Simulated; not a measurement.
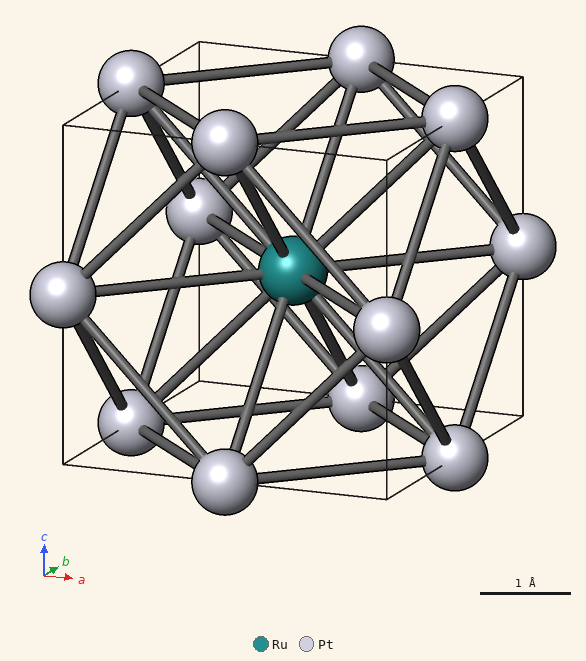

Normal modes of a crystal of RuPt3 (a generated structure), space group Pm-3m (No. 221), at the zone centre. The picture is a ball-and-stick view of the cell of the calculation, seen slightly off an axis.

Method: DFT PBE, scalar-relativistic, plane waves, PAW. Set-up: plane-wave cutoff 420 eV; k-point mesh 12 × 12 × 12; occupations fermi dirac; smearing width 0.15 eV; no spin polarisation.

The frequencies depend somewhat on the k-mesh and the smearing.

> Give the spectrum at this point.

The calculation's cell holds 4 atoms, so there are 9 optical modes, in 3 levels. The optical modes span T₂u + 2T₁u. No level is unstable.

| level | symmetry | frequency (cm⁻¹) | activity |
| --- | --- | --- | --- |
| 1 | T₂u | 119 | silent |
| 2 | T₁u | 147 | infrared-active |
| 3 | T₁u | 185 | infrared-active |

In this calculation the crystal has no gap, so free carriers would screen its infrared response.

The displacement patterns (one member of each degenerate set):

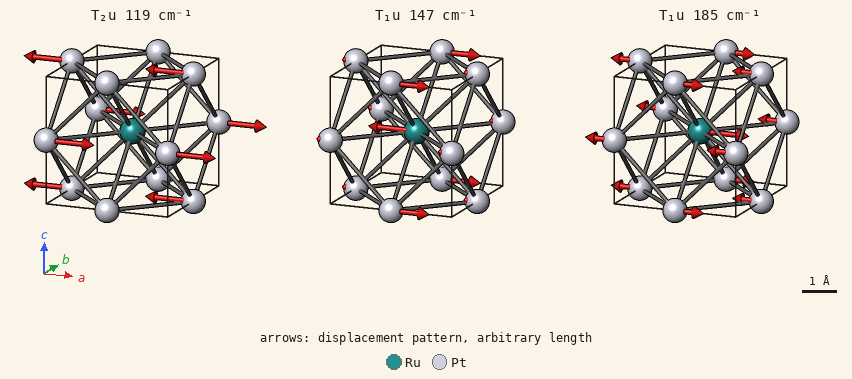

The PBE phonon run behind this took 27 min of wall time on one thread of Intel Xeon 6975P-C (Granite Rapids), with a peak memory of 1.7 GiB. The command was `dft run input.yaml --threads 1 --pin off --max-ram 2560MiB --backend cpu --events-out ev --progress --plain --runs-dir out`. The host was shared, so the time is rough. The program was a development build.
